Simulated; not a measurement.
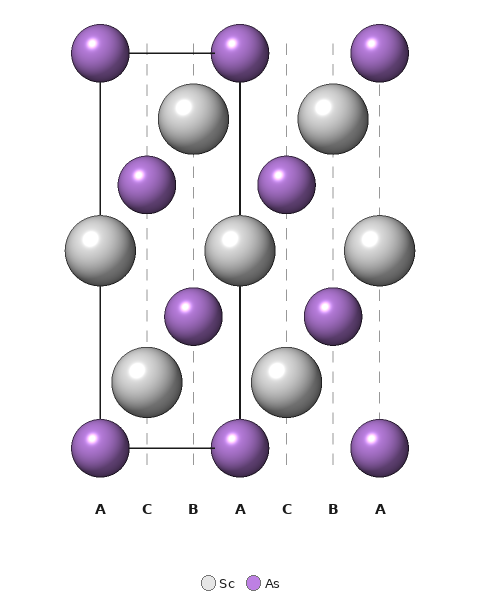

Projection along an edge of the hexagonal mesh, stacking direction [111] upwards. The dashed lines mark the three columns A (0, 0), B (1/3, 2/3) and C (2/3, 1/3). The box is the hexagonal cell of the face-centred cubic lattice. The sequence starts with the first layer at or above the cell's origin.

The compound is ScAs, taken as the input geometry of an electronic-structure calculation (not necessarily at equilibrium).

**Give the sequence of layers in one repeat, with element and column.**

As(A) – Sc(C) – As(B) – Sc(A) – As(C) – Sc(B) (six layers in 9.54 Å).

**How are the As layers alone stacked?**

As layers alone: ABC, the cubic close-packed type.

**Which positions between or in the As layers do the other atoms fill?**

Sc: three octahedral sites in each hexagonal cell.

Heights of the layers:

```
layer  atoms (column)  height (Å)  to next (Å)
    1           As(A)        0.00         1.59
    2           Sc(C)        1.59         1.59
    3           As(B)        3.18         1.59
    4           Sc(A)        4.77         1.59
    5           As(C)        6.36         1.59
    6           Sc(B)        7.95         1.59
```

A run of the PBE single point behind this (2 atoms in its input) needed 1.1 s on 2 threads of Arm Neoverse V1, with a peak memory of 0.34 GiB. Launch command: `dft run input.yaml --threads 2 --pin off --max-ram 2662MiB --backend cpu --events-out ev --progress --plain --runs-dir out`. The host was shared with other jobs. The program was a development build.
